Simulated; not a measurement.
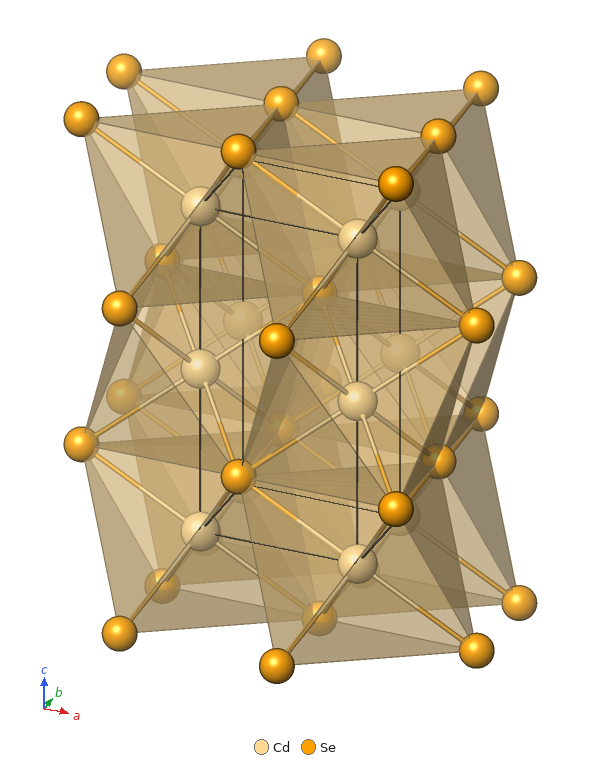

Shown here is a polyhedral view of the crystal, taken slightly off an axis. The wireframe shows the conventional unit cell. A few atoms beyond the faces are included.

CdSe, nickel arsenide (NiAs) type, space group P6_3/mmc (No. 194), a = 4.019 Å, b = 4.019 Å, c = 6.383 Å, α = 90.00°, β = 90.00°, γ = 120.00°. The cell started as a structure type filled with these elements by a generator (whether the compound takes this form wasn't checked). The cell was then strained or its atoms displaced on purpose. It was the input of a calculation with the program.

This one geometry was computed with an electronic-structure code (DFT, plane waves, PAW) at three levels of theory: PBE, HSE06 and r2SCAN. It was relaxed with r2SCAN and then strained.

Which level gives the highest pressure at this volume, and what does that say about its equilibrium volume?

Answer. Highest: PBE (5.1 GPa), which points to the largest equilibrium volume. Lowest, with the smallest volume: HSE06 (3.4 GPa) and r2SCAN (3.4 GPa). Levels within 0.5 GPa of each other can't be told apart.

How does the band gap change with the level of theory?

Answer. PBE: a gap of 0.09 eV, indirect; r2SCAN: a gap of 0.73 eV, indirect; HSE06: a gap of 1.00 eV, indirect.

Collect the results in a table.

Answer.
| level | cutoff (eV) | k-mesh of the run's cell | gap (eV) | pressure (GPa) |
| --- | --- | --- | --- | --- |
| PBE | 420 | 12×12×4 | 0.09 | 5.1 |
| HSE06 | 420 | 6×6×4 | 1.00 | 3.4 |
| r2SCAN | 500 | 12×12×4 | 0.73 | 3.4 |

Gaps are taken on the k-mesh, the band path or extra points of each run.

Wall-clock times with 4 atoms in the input: PBE single point, 3.2 s; r2SCAN single point, 7.9 s; HSE06 single point, 94 s. They ran on 4 threads (processor not recorded). Launch command: `dft run input.yaml --threads 4 --pin off --max-ram 3686MiB --backend cpu --events-out ev --progress --plain --runs-dir out`. The times give a sense of scale, and aren't a controlled comparison. The program was a development build.
